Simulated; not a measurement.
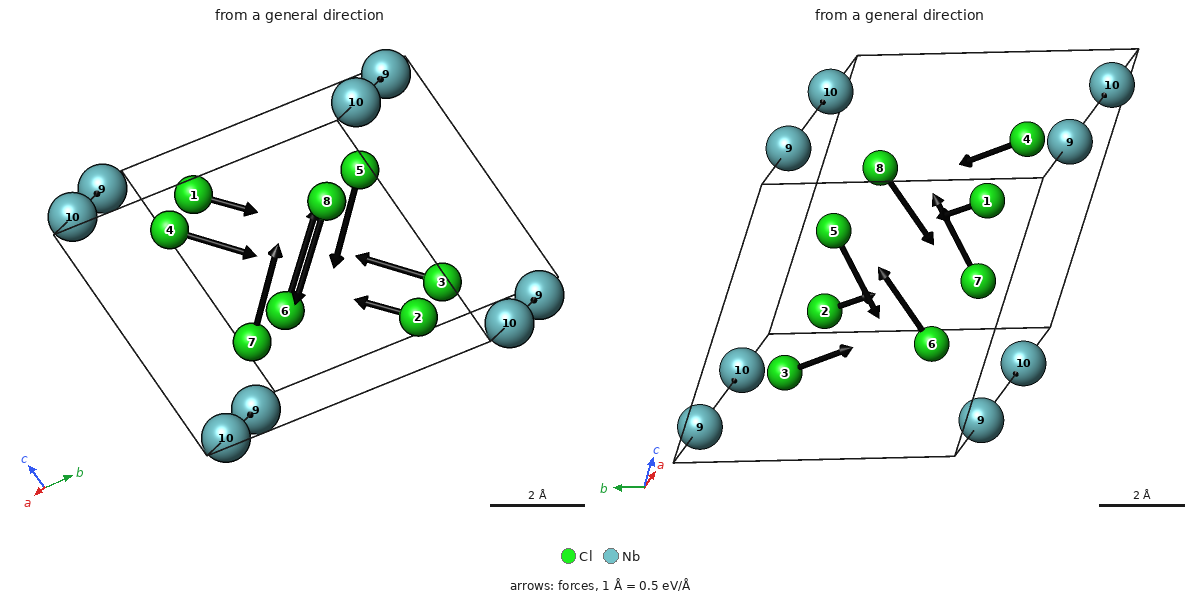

The crystal in a spheres-only representation, seen from two general directions. Lines trace the edges of the simulation cell. The arrows are the computed forces on the atoms.

System: NbCl4. Method used: DFT, PAW plane waves, r2SCAN. It ran with plane waves to 500 eV, 5×5×5 k-points, Gaussian smearing of 0.015 eV, no spin polarisation.

**Would an optimiser stop at this geometry?**

No. The atoms still feel forces of up to about 0.99 eV/Å, far above a usual threshold of 0.01 to 0.03 eV/Å.

**Which atom carries the strongest force?**

Cl5, Cl6, Cl7 and Cl8, about 0.99 eV/Å.

Note that this is a generated cell, made by putting these elements into a known structure type (the compound may or may not exist in this form), and that it hasn't been relaxed. It went into a calculation with the program.

The run behind this (10 atoms in its input) took 1.7 min of wall time on one thread of AMD EPYC 9R45 (Zen 5). The host was shared, so the time is rough. The program was a development build.
